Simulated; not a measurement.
# Run report: CaCd, band-structure calculation

The run: band-structure calculation of CaCd (2 atoms in the cell). Method and program: DFT r2SCAN, scalar-relativistic, plane waves, PAW, no spin polarisation.

The structure was made by a generator, so it may or may not be a known phase. Figures and captions count atoms from 1; the log counts them from 0 in places.

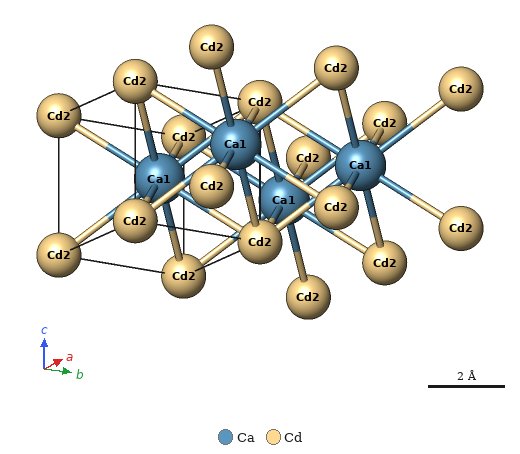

*The structure as given in the input (ball-and-stick view of the cell of the calculation, repeated 2 × 2 × 1, seen at an oblique angle; atoms are numbered from 1 in the order of the input).*

Near neighbours in the crystal (not all of them lie inside the picture): Ca has 8 Cd at 3.33 Å; Cd has 8 Ca at 3.33 Å.

Summary:

```json
{"quantity": "outcome", "value": "converged"}
{"quantity": "space group (tolerance 0.01 Å)", "value": "P4/mmm (123)"}
{"quantity": "electrons treated", "value": "30"}
{"quantity": "free energy", "value": "−10090.6010 eV"}
{"quantity": "Fermi energy", "value": "9.089 eV"}
{"quantity": "gap on the k-point mesh", "value": "none (metallic)"}
{"quantity": "pressure", "value": "−0.77 GPa"}
{"quantity": "largest force (length of the vector)", "value": "under 0.001 eV/Å"}
{"quantity": "hardware", "value": "1 thread of Arm Neoverse V2, 24 GiB of memory available, shared host"}
{"quantity": "wall time", "value": "78 s"}
{"quantity": "peak memory", "value": "0.82 GiB"}
```

Input file:
```yaml
crystal:
  lattice:
    - [3.8592113238, 0.0, 0.0]
    - [0.0, 3.8592113238, 0.0]
    - [0.0, 0.0, 3.8262613145]
  atoms:
    - { symbol: Ca, position: [0.5, 0.5, 0.5] }
    - { symbol: Cd, position: [0.0, 0.0, 0.0] }
basis:
  ecutwfc: 500
kpoints:
  mp_grid: { grid: [14, 14, 16] }
  band_path:
    path:
      - [[0.0, 0.0, 0.0], [0.0, 0.5, 0.0], [0.5, 0.5, 0.0], [0.0, 0.0, 0.0], [0.0, 0.0, 0.5], [0.0, 0.5, 0.5], [0.5, 0.5, 0.5], [0.0, 0.0, 0.5]]
      - [[0.0, 0.5, 0.0], [0.0, 0.5, 0.5]]
      - [[0.5, 0.5, 0.0], [0.5, 0.5, 0.5]]
    npoints: 14
hamiltonian:
  xc: r2scan
scf:
  occupations: { method: gaussian, width: 0.1 }
  n_extra_bands: 6
output:
  forces: true
  stress: true
  eigenvalues: true
  populations: true
  dos: { projected: true, de: 0.02, nscf_kmesh: { grid: [17, 17, 20] } }
  bader: true
  write_density: true
  write_potential: true
  elf: true
  volumetric_format: npy
```

Run as:
```bash
dft run input.yaml --threads 1 --pin off --max-ram 2560MiB --backend cpu --events-out ev --progress --plain --runs-dir out
```

Output:
```
scf.n_extra_bands = 6 over 15 filled bands (N_el = 30.0): the run solves 21 bands
Engine: dft, aarch64-unknown-linux-gnu
Pseudopotentials: kind: paw
Pseudopotential: Ca, paw, valence charge 10, recommended cutoff 500 eV (meta_gga), Ca.paw
Pseudopotential: Cd, paw, valence charge 20, recommended cutoff 500 eV (meta_gga), Cd.paw
Functional definition: r2SCAN
  parameter k0 = 0.174
  parameter k1 = 0.065
  parameter a1 = 4.9479
  exchange = r2scan_x(k0 = k0, k1 = k1, a1 = a1)
  correlation = r2scan_c
Crystal: 2 atoms, lattice volume = 56.986 Å³
Basis set: ecut = 500 eV, 1401 PW (Γ), exchange–correlation on 120×120×120 points (64 copies of the dense FFT grid, shifted against one another)
Bands: 21, of which v1, the nominal top of the filled ones, is band 15 counted from 1 (14 counted from 0)
Symmetry: 16 space group operations
Space group: P4/mmm (ITA 123), of the structure as read, at distance tolerance 3.8e-5 Å
k-points: 324 of 3136
Non-local potential: Ca, projectors of the file, l = 0: 3, l = 1: 2, l = 2: 2
Non-local potential: Cd, projectors of the file, l = 0: 3, l = 1: 2, l = 2: 2, l = 3: 1
PAW form: soft (Blöchl's): semilocal exchange-correlation on the pseudo side does not see the compensation charge
PAW frozen core: Ca, regenerated for the run's functional (the file was generated under x = pbe(κ = 0.804, μ = 0.2195149727645171), c = pbe(β = 0.06672455060314922))
PAW frozen core: Cd, regenerated for the run's functional (the file was generated under x = pbe(κ = 0.804, μ = 0.2195149727645171), c = pbe(β = 0.06672455060314922))
PAW one-centre angular grid: Ca, 302 points (default); XC on 160 Gauss nodes
PAW one-centre angular grid: Cd, 590 points (default); XC on 160 Gauss nodes
Initial density: superposition of atomic densities (neutral atoms: chi_scale 0, normalization atom), corrected by the library's trained network
Initial wavefunctions: pseudopotential atomic-orbital guess
Functional: x = r2scan, c = r2scan; τ floored in thin density (d = 2e-4 eV/Å³)
SCF iter   1: F=—  HF=-10090.563010 eV  |F-HF|=—  |Δ(HF+E_count)|=         —  Δρ=5.70e-3  dr2=2.24e-2  dr2_τ=5.64e-3  ethr=1.77e-3  ⟨swp⟩=7.2  Hψ=36669  notcnv=0
preconditioner: auto → Kerker (q_TF=auto, 2.452 Å⁻¹)  [metal: Δε(μ)=0.007 eV  Ē_g=10.836 eV  σ=0.100 eV  W_gap=0.04  n_scr=18 (ndim 8)  ℏωp=18.4 eV  f_vac=0.000  D(μ)=1.34/eV (n_scr^D=6)]
SCF iter   2: F=—  HF=-10090.602922 eV  |F-HF|=—  |Δ(HF+E_count)|=   3.99e-2  Δρ=3.38e-3  dr2=1.04e-2  dr2_τ=2.63e-4  ethr=7.48e-5  ⟨swp⟩=2.1  Hψ=14038  notcnv=0  defer=432
SCF iter   3: F=—  HF=-10090.601140 eV  |F-HF|=—  |Δ(HF+E_count)|=   1.78e-3  Δρ=9.10e-4  dr2=1.23e-3  dr2_τ=4.39e-5  ethr=3.48e-5  ⟨swp⟩=2.1  Hψ=10573  notcnv=0  defer=432
SCF iter   4: F=—  HF=-10090.601024 eV  |F-HF|=—  |Δ(HF+E_count)|=   1.16e-4  Δρ=4.26e-4  dr2=9.54e-5  dr2_τ=3.66e-6  ethr=4.11e-6  ⟨swp⟩=2.6  Hψ=9432  notcnv=0  defer=432
SCF iter   5: F=—  HF=-10090.601004 eV  |F-HF|=—  |Δ(HF+E_count)|=   1.96e-5  Δρ=1.06e-4  dr2=7.77e-6  dr2_τ=4.23e-7  ethr=3.18e-7  ⟨swp⟩=2.5  Hψ=11234  notcnv=0  defer=432
SCF iter   6: F=—  HF=-10090.601012 eV  |F-HF|=—  |Δ(HF+E_count)|=   7.90e-6  Δρ=2.95e-5  dr2=4.46e-7  dr2_τ=4.34e-8  ethr=2.59e-8  ⟨swp⟩=2.0  Hψ=9983  notcnv=0  defer=432
SCF iter   7: F=-10090.601013 eV  HF=-10090.601013 eV  |F-HF|=1.42e-7  |Δ(HF+E_count)|=   8.95e-7  Δρ=9.64e-6  dr2=6.12e-8  dr2_τ=2.19e-9  ethr=3.33e-10  ⟨swp⟩=12.9  Hψ=47397  notcnv=0
SCF 1 converged in 7 iterations: F = -10090.601013 eV  dr2 = 6.12e-8
  greatest PAW one-centre occupation: 1.001 electrons in one spin orbital (limit 2), on the Cd atom at site 1 (counted from 0), in its partial waves of l = 0
```

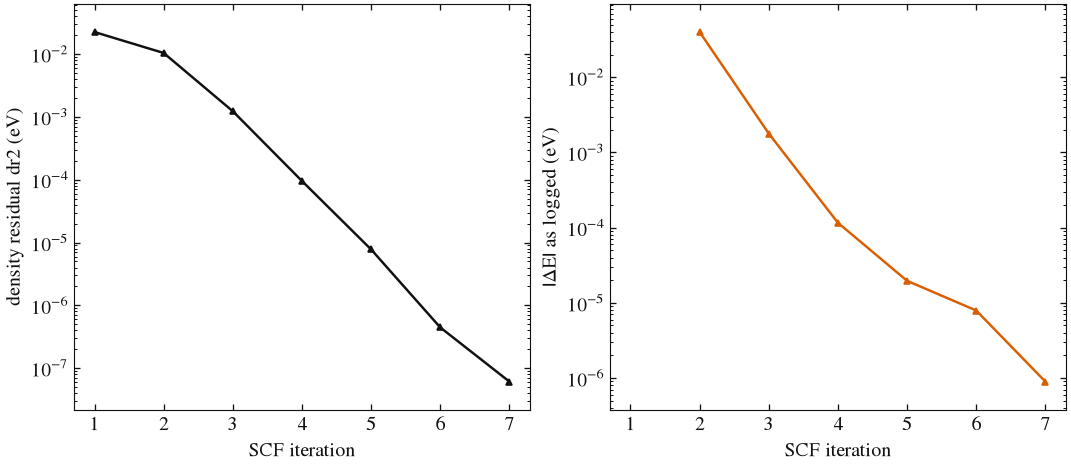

*Convergence of the self-consistent field: density residual dr2 and size of the energy change against the SCF iteration.*

The residual falls at every step.

```
NSCF: frozen V_eff on 129 k-points
NSCF: frozen V_eff on 495 k-points
SCF converged after 7 iterations
Free energy (F): -10090.601013 eV
Harris-Foulkes:  -10090.601013 eV  (|F-HF|=1.42e-7)
Internal energy: -10090.594102 eV  (E = F + TS)
E sigma→0 (E₀):  -10090.597558 eV
Entropy (-TS):   -0.006911 eV (-3.456 meV/atom)
Fermi energy:    9.089075 eV
--- Per-component energies (eV) ---
  E_band       = -657.661253
  E_kinetic    = 782.032750
  E_local      = -4375.088174  (includes V_loc(G=0)·N_el)
  E_nonlocal   = 94.793865
  E_hartree    = 1934.851622
  E_xc         = -304.841890
  E_vxc        = -440.563734  (∫ρ·V_xc dr)
  E_paw        = -4967.182371  (= ΣΔE_a)
  E_vpaw       = -618.314547  (= ΣTr[D̂ρ^β])
  E_aug_tail   = 0.000002  (compensation charges beyond the density's cutoff)
  E_vtau       = 29.778873  (kinetic-family band-sum trace: ∫τ·v_τ [+ j·A + Jᵃ·Aᵃ] dr)
  E_ewald      = -3254.374469
  E_core_change = -0.785436  (= ΣΔE_core)
  E_smearing   = -0.006911  (= −TS)
  E_closure    = -0.000000  (closes the sum)
  Σ components = -10090.601013   (vs F -10090.601013, Δ=0.00e0)
--- Forces (eV/Å), atoms counted from 1 ---
  atom   1  Ca     0.00000000    -0.00000000    -0.00000000
  atom   2  Cd     0.00000000     0.00000000     0.00000000
  max |Σ_I F_I| component: 3.87e-29 eV/Å
--- Stress (GPa, compression-positive) ---
       -0.800782       0.000000      -0.000000
        0.000000      -0.800782       0.000000
       -0.000000       0.000000      -0.711413
  P = ⅓ Tr σ = -0.7710 GPa (-7.710 kbar)
--- Band table (eV; the first three rows and the last of 324) ---
  k-point 0: bands = ["-96.4759", "-56.5953", "-56.5953", "-56.5938", "-34.1267", "-14.2133", "-14.2133", "-14.2128", "0.0368", "0.0397", "0.2636", "0.2703", "0.2703", "2.6138", "10.8670", "10.8741", "13.4800", "13.4800", "13.6613", "13.6615", "13.6843"]
  k-point 1: bands = ["-96.4759", "-56.5953", "-56.5953", "-56.5938", "-34.1264", "-14.2168", "-14.2130", "-14.2130", "0.0412", "0.0455", "0.2642", "0.2674", "0.2674", "2.6610", "10.7814", "10.8784", "13.1425", "13.1425", "13.5125", "13.6611", "14.0651"]
  k-point 2: bands = ["-96.4759", "-56.5953", "-56.5953", "-56.5940", "-34.1257", "-14.2282", "-14.2121", "-14.2121", "0.0453", "0.0704", "0.2594", "0.2594", "0.2659", "2.8025", "10.4590", "10.9113", "12.7647", "12.7647", "13.2722", "13.6606", "14.5745"]
  k-point 323: bands = ["-96.4759", "-56.5962", "-56.5962", "-56.5948", "-34.1091", "-14.2912", "-14.2831", "-14.2831", "0.0963", "0.0963", "0.0978", "0.4318", "0.4404", "8.5252", "8.5252", "8.5341", "9.1511", "13.5418", "13.5554", "13.5554", "14.3760"]
--- Löwdin populations: 2 sites ---
  site symbol       q [e]
     0     Ca      9.1974
     1     Cd     19.6092
  spilling = 0.039781 (of n_electrons = 30.000000)
--- Bader charges: 2 sites ---
  site symbol  charge [e]  shift [e]
     0     Ca      1.3161     0.0000
     1     Cd     -1.3161     0.0000
  estimated error of the sums over rays = 1.6e-4 e
```

File bader_charges.tsv:
```
# site	symbol	x_ang	y_ang	z_ang	partial_charge_e	electrons	volume_ang3	relative_density_drop	shared_charge_e	partial_wave_shift_e
# quadrature_error_electrons = 1.6e-4
0	Ca	1.9296	1.9296	1.9131	1.31615	18.68385	16.24	-	1.31615	0.00000
1	Cd	0.0000	0.0000	0.0000	-1.31615	49.31615	40.75	-	-1.31615	0.00000
```

File populations.tsv:
```
# site	symbol	l	j	q
# orbitals = lowdin
# n_electrons = 30.000000
# spilling = 0.039781
0	Ca	0_3S	-	1.996961
0	Ca	0_4S	-	1.201644
0	Ca	1_3P	-	5.998763
1	Cd	0_4S	-	1.997296
1	Cd	0_5S	-	1.629392
1	Cd	1_4P	-	5.998747
1	Cd	2_4D	-	9.983775
```

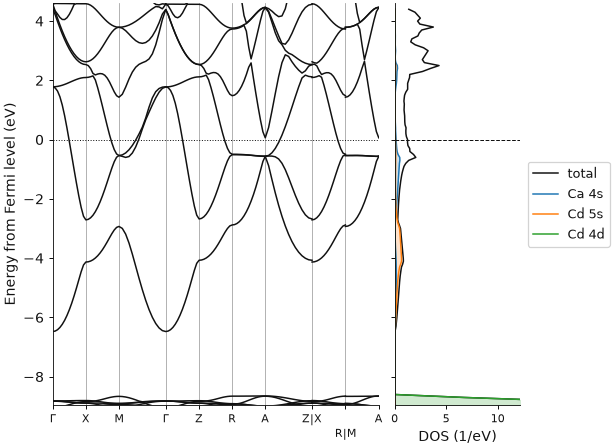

*Band structure along Γ–X–M–Γ–Z–R–A–Z|X–R|M–A and density of states (projected on Löwdin-orthogonalised atomic shells), with energies from the Fermi level.*

Bands cross the Fermi level: a metal at this level of theory.

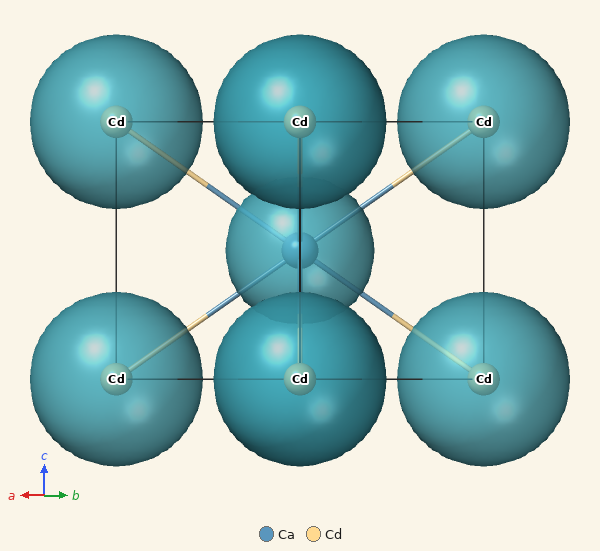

*Isosurface of the valence pseudo-density at 0.2 e/Å³ (cyan), seen along [110]. Sticks mark near contacts. The outline is the cell set on symmetry axes.*

At this value the density breaks into separate islands; it holds about 85 % of the electrons treated as valence (semicore included). It is pinched off along the Ca–Cd (3.33 Å) contacts. On the grid the lowest density along these lines, outside the cores, is 0.09 e/Å³ (Ca–Cd, 3.33 Å). Core electrons are frozen (PAW), so the fields are smoothed inside the atomic spheres.

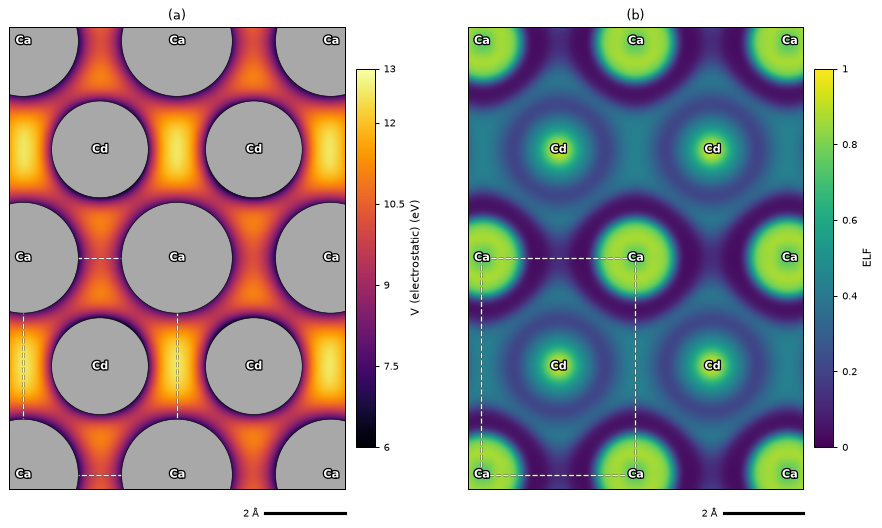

*(a) electrostatic potential (local pseudopotential plus Hartree) felt by an electron; (b) ELF on the (011) plane of the conventional cell. Grey discs, where drawn, cover atomic cores.*

The section cuts through Ca and Cd sites. Ca–Cd (3.33 Å): the ELF is about 0.25 at the midpoint; no shared electron pair. The strong features right at Ca and Cd lie inside the PAW spheres (semicore, d or f shells) and say nothing about bonding. Outside the cores the potential energy rises away from the atoms and is highest about 1.9 Å from the nearest atoms; outside the discs it spans about 6 eV, and its zero is arbitrary.
